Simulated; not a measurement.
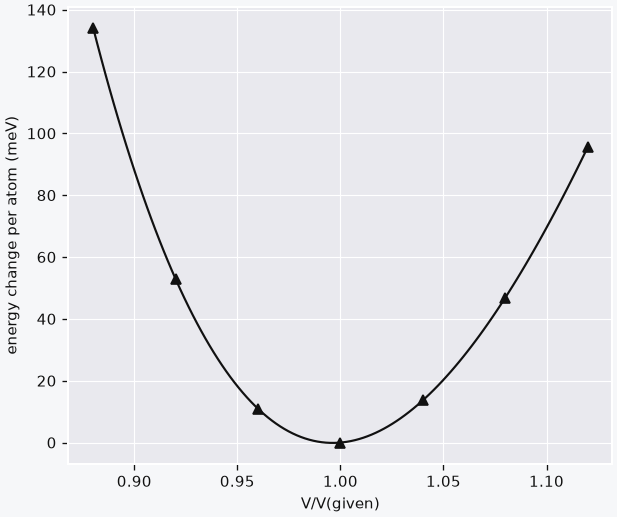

The plot gives the computed energy change per atom against V/V(given).

Computed with an electronic-structure code: plane-wave DFT, scalar-relativistic PAW made under PBE with cores redone for the functional, no dispersion; the given relaxed cell is scaled uniformly, energy at zero smearing counts from the unscaled cell, pressure at the given Fermi-Dirac smearing is positive in compression. Level: RPBE, no spin polarisation.

> For which of these solids was it computed?
A. Ru, Pm-3m (No. 221), 16.1 Å³/atom
B. Co, Fm-3m (No. 225), 10.6 Å³/atom
C. Ag, P6_3/mmc (No. 194), 18.7 Å³/atom

B, Co: energy change per atom from 0 meV to 134 meV, V0 10.55 Å³/atom, B0 236 GPa. The others give: Ag, energy change per atom from 0.00 meV to 84.87 meV, V0 18.72 Å³/atom, B0 73.4 GPa; Ru, energy change per atom from 0 meV to 187 meV, V0 16.11 Å³/atom, B0 207 GPa.

For Co, limits of the calculation: held non-magnetic: a magnetic state may lie lower.

Cost: 21 timed runs behind this (RPBE equation of state) took 0.92 to 7.3 s of wall time each (median 1.3 s), on 2 threads of various Arm Neoverse and Intel Xeon processors. The hosts were shared with other jobs. The program was a development build.
